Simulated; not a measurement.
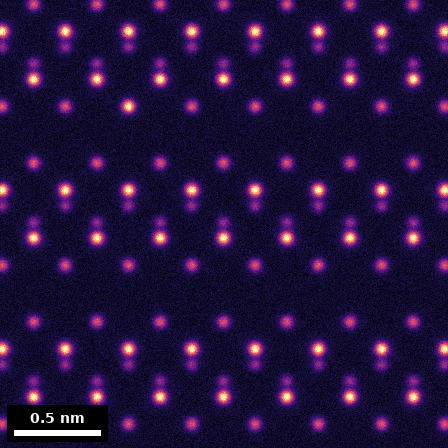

HAADF-like image of ZrS3 (P2_1/m, No. 11) along [100]. The image is simulated as a sum over atoms of Z^1.7, blurred by a 0.50 Å probe (no channelling). The probe carries 15 % of its weight in a tail 2.5 times as wide. The display is stretched by a gamma of 0.65; percentages refer to the linear signal. Shot noise was added.

The sample is 1 repeat (5.2 Å) thick. One point defect was put into the perfect crystal, without relaxing the atoms around it. Brightness is counted from the darkest point of the image. Host structure: the end point of a relaxation with the program, DFT, PAW plane waves, r2scan; the starting structure was generated, so it need not be a known form of this composition.

**Where is the defect (in Å from the left and the top edge), and what does its contrast suggest?**

At about 7 Å from the left and 6 Å from the top. The column is brighter, which points to a heavier atom. The column holds 2 atoms (S) through the sample, and one S atom is replaced by Se, so its peak rises to about 230 % of that of its equals.

Timing: the run behind this (8 atoms in its input) took 2.1 min (wall time) on 2 threads of Arm Neoverse V2, with a peak memory of 0.84 GiB. Launch command: `dft run input.yaml --threads 2 --pin off --max-ram 2560MiB --backend cpu --events-out ev --progress --plain --runs-dir out`. The host was shared with other jobs. The program was a development build.
